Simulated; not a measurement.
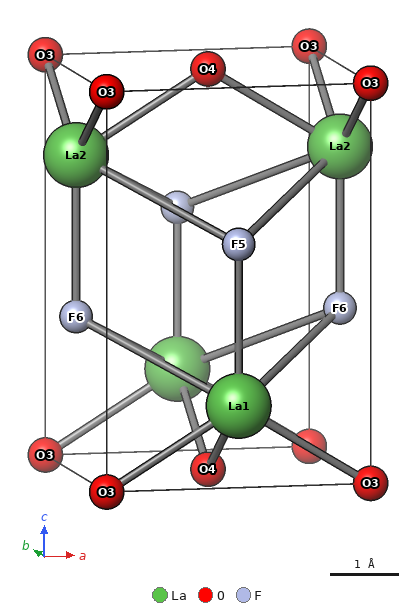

This is a crystal of LaOF (built on the PbFCl type). The picture is a ball-and-stick view of the cell of the calculation, seen slightly off an axis.

These are results of DFT HSE06, scalar-relativistic, plane waves, PAW, not measurements. (plane-wave cutoff 420 eV; k-point mesh 4 × 4 × 4; occupations gaussian; smearing width 0.05 eV; no spin polarisation)

Now this is done to it. The cell is strained by +1.0 % along [1 −1 0], −1.0 % along [1 1 0], none along the third axis (volume 0.0 %), the atoms keeping their fractional coordinates. No relaxation follows.

Input
```yaml
crystal:
  lattice:
    - [4.0181947146, -0.0401819471, 0.0]
    - [-0.0401819471, 4.0181947146, 0.0]
    - [0.0, 0.0, 5.9942374986]
  atoms:
    - { symbol: La, position: [0.5, 0.0, 0.2044688016] }
    - { symbol: La, position: [0.0, 0.5, 0.7955311984] }
    - { symbol: O, position: [0.0, 0.0, 0.0] }
    - { symbol: O, position: [0.5, 0.5, 0.0] }
    - { symbol: F, position: [0.5, 0.0, 0.607867367] }
    - { symbol: F, position: [0.0, 0.5, 0.392132633] }
basis:
  ecutwfc: 420
  ecutrho_ratio: 4
kpoints:
  mp_grid: { grid: [4, 4, 4] }
hamiltonian:
  xc: hse06
scf:
  occupations: { method: gaussian, width: 0.05 }
output:
  forces: true
  stress: true
  eigenvalues: true
```

Launched with:
```bash
dft run input.yaml --threads 4 --pin off --max-ram 8192MiB --backend cpu --events-out ev --progress --plain --runs-dir out
```

Q: What is the effect?

A: Among the bonded contacts that change: F–La 3.056 → 3.029 to 3.082 Å. The space group (tolerance 0.01 Å) goes from P4/nmm (No. 129) to Cmme (No. 67). The energy changes by less than 1 meV per atom. Pressure: −0.3 GPa before, −0.3 GPa after. The principal stresses (compression positive) are 0.7 GPa along [1 1 0], −0.3 GPa along c, −1.2 GPa along [1 −1 0]. The forces stay under 0.01 eV/Å.

Wall times with 6 atoms in the input: HSE06 single point, 43 s; HSE06 fixed-volume relaxation, 2.7 min. They ran on 4 threads of AMD EPYC 7R43 (Zen 3). Each time covers all that its run computed. The hosts were shared with other jobs. The program was a development build.
